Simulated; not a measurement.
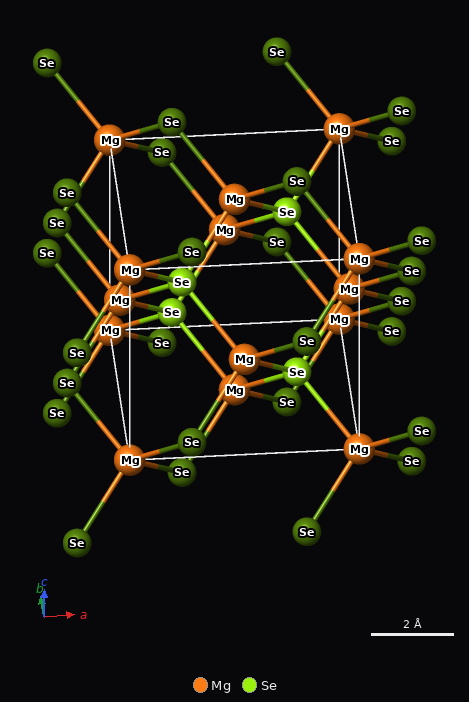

**Figure 1.** The input geometry (ball-and-stick view of the cell 4 times as large as that of the calculation, set on its symmetry axes, seen at an oblique angle; neighbours outside the cell are drawn fainter).

Run report: MgSe, band-structure calculation

System: MgSe (F-43m, 2 atoms in the cell).
Method: DFT, PBE, plane waves, PAW, no spin polarisation.

The structure was built on a prototype by a generator. The geometry comes from this level: r2SCAN (a point of a series of strains). It belongs to a series of runs on one base structure; here: hydrostatic strain -5.3%.

The program's output
```
scf.n_extra_bands = 4 over 13 filled bands (N_el = 26.0): the run solves 17 bands
Engine: dft, aarch64-unknown-linux-gnu
Pseudopotentials: kind: paw
Pseudopotential: Mg, paw, valence charge 10, recommended cutoff 420 eV (normal), Mg.paw
Pseudopotential: Se, paw, valence charge 16, recommended cutoff 420 eV (normal), Se.paw
Functional definition: PBE
  parameter kappa = 0.804
  parameter beta = 0.06672455060314922
  exchange = pbe_x(kappa = kappa, mu = beta*pi^2/3)
  correlation = pbe_c(beta = beta)
Crystal: 2 atoms, lattice volume = 44.644 Å³
Basis set: ecut = 420 eV, 893 PW (Γ), exchange–correlation on 54×54×54 points (8 copies of the dense FFT grid, shifted against one another)
Bands: 17, of which v1, the nominal top of the filled ones, is band 13 counted from 1 (12 counted from 0)
Symmetry: 24 space group operations
Space group: F-43m (ITA 216), of the structure as read, at distance tolerance 3.5e-5 Å
k-points: 29 of 512 (time reversal used)
Non-local potential: Mg, projectors of the file, l = 0: 3, l = 1: 2, l = 2: 1
Non-local potential: Se, projectors of the file, l = 0: 2, l = 1: 2, l = 2: 3, l = 3: 1
PAW form: soft (Blöchl's): semilocal exchange-correlation on the pseudo side does not see the compensation charge
PAW one-centre angular grid: Mg, 110 points (default); XC on 64 Gauss nodes
PAW one-centre angular grid: Se, 590 points (default); XC on 64 Gauss nodes
Initial density: superposition of atomic densities (neutral atoms: chi_scale 0, normalization atom), corrected by the library's trained network
Initial wavefunctions: pseudopotential atomic-orbital guess
Functional: x = pbe(κ = 0.804, μ = 0.2195149727645171), c = pbe(β = 0.06672455060314922)
SCF iter   1: F=—  HF=-7395.088341 eV  |F-HF|=—  |Δ(HF+E_count)|=         —  Δρ=4.87e-4  dr2=5.12e-5  ethr=1.77e-3  ⟨swp⟩=5.9  Hψ=2501  notcnv=0
preconditioner: auto → none  [insulator: Δε(μ)=3.239 eV  Ē_g=11.467 eV  σ=0.020 eV  W_gap=1.00  n_scr=14 (ndim 8)  ℏωp=15.7 eV  f_vac=0.075  D(μ)=0.00/eV (n_scr^D=0)  ε∞_Penn≈2.9]
SCF iter   2: F=—  HF=-7395.088236 eV  |F-HF|=—  |Δ(HF+E_count)|=   1.04e-4  Δρ=3.02e-4  dr2=2.52e-5  ethr=1.97e-7  ⟨swp⟩=3.0  Hψ=1232  notcnv=0
SCF iter   3: F=—  HF=-7395.088204 eV  |F-HF|=—  |Δ(HF+E_count)|=   3.25e-5  Δρ=1.94e-4  dr2=7.39e-6  ethr=9.67e-8  ⟨swp⟩=2.0  Hψ=841  notcnv=0
SCF iter   4: F=—  HF=-7395.088193 eV  |F-HF|=—  |Δ(HF+E_count)|=   1.06e-5  Δρ=5.04e-5  dr2=4.92e-7  ethr=2.84e-8  ⟨swp⟩=2.0  Hψ=891  notcnv=0
SCF iter   5: F=—  HF=-7395.088193 eV  |F-HF|=—  |Δ(HF+E_count)|=   2.43e-8  Δρ=2.81e-5  dr2=2.28e-7  ethr=1.89e-9  ⟨swp⟩=2.0  Hψ=870  notcnv=0
SCF iter   6: F=-7395.088193 eV  HF=-7395.088193 eV  |F-HF|=7.48e-8  |Δ(HF+E_count)|=   2.40e-7  Δρ=1.26e-5  dr2=3.84e-8  ethr=3.85e-10  ⟨swp⟩=2.6  Hψ=1861  notcnv=0
SCF 1 converged in 6 iterations: F = -7395.088193 eV  dr2 = 3.84e-8
  greatest PAW one-centre occupation: 1.000 electrons in one spin orbital (limit 2), on the Mg atom at site 0 (counted from 0), in its partial waves of l = 0
NSCF: frozen V_eff on 6 k-points
SCF converged after 6 iterations
Free energy (F): -7395.088193 eV
Harris-Foulkes:  -7395.088193 eV  (|F-HF|=7.48e-8)
Internal energy: -7395.088193 eV  (E = F + TS)
E sigma→0 (E₀):  -7395.088193 eV
Fermi energy:    7.456751 eV
--- Per-component energies (eV) ---
  E_band       = -729.234524
  E_kinetic    = 199.589147
  E_local      = -4197.707196  (includes V_loc(G=0)·N_el)
  E_nonlocal   = -501.820005
  E_hartree    = 1857.564460
  E_xc         = -135.971071
  E_vxc        = -139.235720  (∫ρ·V_xc dr)
  E_paw        = -2201.801223  (= ΣΔE_a)
  E_vpaw       = 194.821378  (= ΣTr[D̂ρ^β])
  E_aug_tail   = -0.000575  (compensation charges beyond the density's cutoff)
  E_ewald      = -2414.941729
  E_smearing   = -0.000000  (= −TS)
  E_closure    = 0.000000  (closes the sum)
  Σ components = -7395.088193   (vs F -7395.088193, Δ=0.00e0)
--- Forces (eV/Å), atoms counted from 1 ---
  atom   1  Mg     0.00000000     0.00000000    -0.00000000
  atom   2  Se    -0.00000000     0.00000000    -0.00000000
  max |Σ_I F_I| component: 2.22e-16 eV/Å
--- Stress (GPa, compression-positive) ---
       12.385309       0.000000      -0.000000
       -0.000000      12.385309       0.000000
       -0.000000       0.000000      12.385309
  P = ⅓ Tr σ = 12.3853 GPa (123.853 kbar)
--- Band table (eV; the first three rows and the last of 29) ---
  k-point 0: bands = ["-68.1697", "-39.6980", "-39.6980", "-39.6980", "-39.6904", "-39.6904", "-34.9244", "-34.9244", "-34.9244", "-6.3678", "5.8324", "5.8324", "5.8324", "9.2363", "13.3807", "13.3807", "13.3807"]
  k-point 1: bands = ["-68.1697", "-39.6979", "-39.6979", "-39.6979", "-39.6904", "-39.6904", "-34.9250", "-34.9245", "-34.9245", "-6.2656", "4.9592", "5.7610", "5.7610", "10.0112", "13.2725", "13.5858", "13.5858"]
  k-point 2: bands = ["-68.1697", "-39.6978", "-39.6978", "-39.6975", "-39.6904", "-39.6904", "-34.9266", "-34.9248", "-34.9248", "-5.9988", "3.5361", "5.6025", "5.6025", "10.7193", "13.6026", "13.6026", "13.7268"]
  k-point 28: bands = ["-68.1696", "-39.6975", "-39.6972", "-39.6969", "-39.6905", "-39.6903", "-34.9283", "-34.9267", "-34.9262", "-5.2764", "2.9935", "3.4876", "4.0998", "11.1159", "13.8212", "13.9721", "13.9814"]
```

File bands.tsv
```
# k_distance	band_0	band_1	band_2	band_3	band_4	band_5	band_6	band_7	band_8	band_9	band_10	band_11	band_12	band_13	band_14	band_15	band_16
# fermi_ev = 7.456751
# lock_threshold_ev = 1e-6
# [0, 0, 0] at k_distance = 0.000000
# [-0.5, -0.5, 0] at k_distance = 1.115762
# [-0.375, -0.375, 0.25] at k_distance = 1.510244
# [-0.375, 0, 0.375] at k_distance = 2.193506
# [0, 0, 0.5] at k_distance = 2.876768
# [-0.5, -0.25, 0.25] at k_distance = 3.665732
# levels_relative_to = fermi_ev
# free_energy_ev = -7395.088193
# largest_residual_norms_ev = 5.146e-4 4.226e-4 5.236e-4 6.493e-4 3.387e-4 3.997e-4 5.988e-4 5.905e-4 1.013e-3 1.793e-3 7.533e-4 1.683e-3 1.919e-3 1.779e-3 8.756e-4 9.318e-4 1.526e-3
0.000000	-75.626471	-47.154753	-47.154753	-47.154753	-47.147187	-47.147187	-42.381130	-42.381130	-42.381130	-13.824517	-1.624338	-1.624338	-1.624338	1.779499	5.923971	5.923971	5.923971
1.115762	-75.626329	-47.153961	-47.153938	-47.153938	-47.147366	-47.146976	-42.385593	-42.382928	-42.382928	-12.743613	-5.078200	-2.959756	-2.959756	1.618975	3.452479	10.729057	10.864533
1.510244	-75.626334	-47.154152	-47.154051	-47.153696	-47.147287	-47.147052	-42.385205	-42.383470	-42.382606	-12.760088	-4.691904	-4.016098	-2.684297	2.650741	5.240725	8.491989	8.540065
2.193506	-75.626334	-47.154152	-47.154051	-47.153696	-47.147287	-47.147052	-42.385205	-42.383470	-42.382606	-12.760088	-4.691904	-4.016098	-2.684297	2.650741	5.240725	8.491989	8.540065
2.876768	-75.626365	-47.154342	-47.154342	-47.153787	-47.147159	-47.147159	-42.385622	-42.381911	-42.381911	-13.012292	-5.444575	-2.051981	-2.051981	3.148780	5.535926	5.535926	7.162796
3.665732	-75.626332	-47.154209	-47.153943	-47.153693	-47.147267	-47.147072	-42.385097	-42.383425	-42.382933	-12.733143	-4.463256	-3.969119	-3.356912	3.659137	6.364462	6.515392	6.524621
```

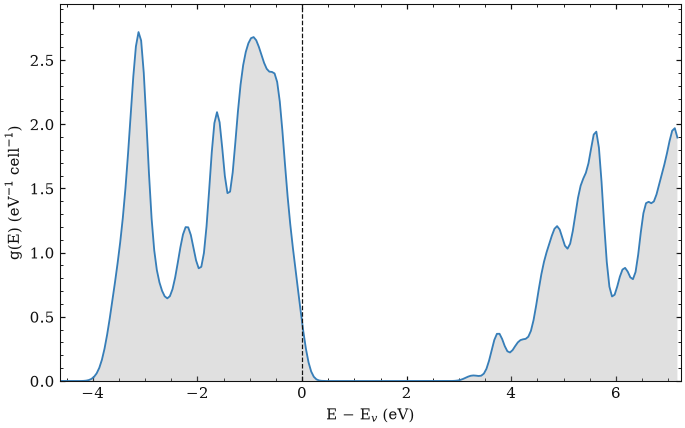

**Figure 2.** Density of states (the curve is built from the levels of the k mesh with Gaussians 0.3 eV wide, which also blur the band edges), with energies from the valence-band top. There is a gap of 3.24 eV on the k-point mesh. Small ripples come from the finite k-point mesh.

This output came from the following input.

Input file
```yaml
crystal:
  lattice:
    - [0.0, 2.8156464322, 2.8156464322]
    - [2.8156464322, 0.0, 2.8156464322]
    - [2.8156464322, 2.8156464322, 0.0]
  atoms:
    - { symbol: Mg, position: [0.0, 0.0, 0.0] }
    - { symbol: Se, position: [0.25, 0.25, 0.25] }
kpoints:
  mp_grid: { grid: [8, 8, 8] }
  band_path:
    path:
      - [0.0, 0.0, 0.0]
      - [-0.5, -0.5, 0.0]
      - [-0.375, -0.375, 0.25]
      - [-0.375, 0.0, 0.375]
      - [0.0, 0.0, 0.5]
      - [-0.5, -0.25, 0.25]
    npoints: 1
hamiltonian:
  xc: pbe
scf:
  occupations: { method: fermi_dirac, width: 0.02 }
  n_extra_bands: 4
output:
  forces: true
  stress: true
  eigenvalues: true
```

Summary

| quantity | value |
| --- | --- |
| outcome | converged |
| space group (tolerance 0.01 Å) | F-43m (216) |
| electrons treated | 26 |
| free energy | −7395.0882 eV |
| Fermi energy | 7.457 eV |
| gap on the k-point mesh | 3.24 eV |
| pressure | 12.39 GPa |
| largest force (length of the vector) | under 0.001 eV/Å |
| hardware | 4 threads of an Arm (aarch64) CPU, shared host |
| wall time | 1.1 s (CPU time 3.1 s) |
| peak memory | 0.32 GiB |

Remarks

The cell is under a pressure of 12.4 GPa at this level, so it is not at its volume of zero pressure.
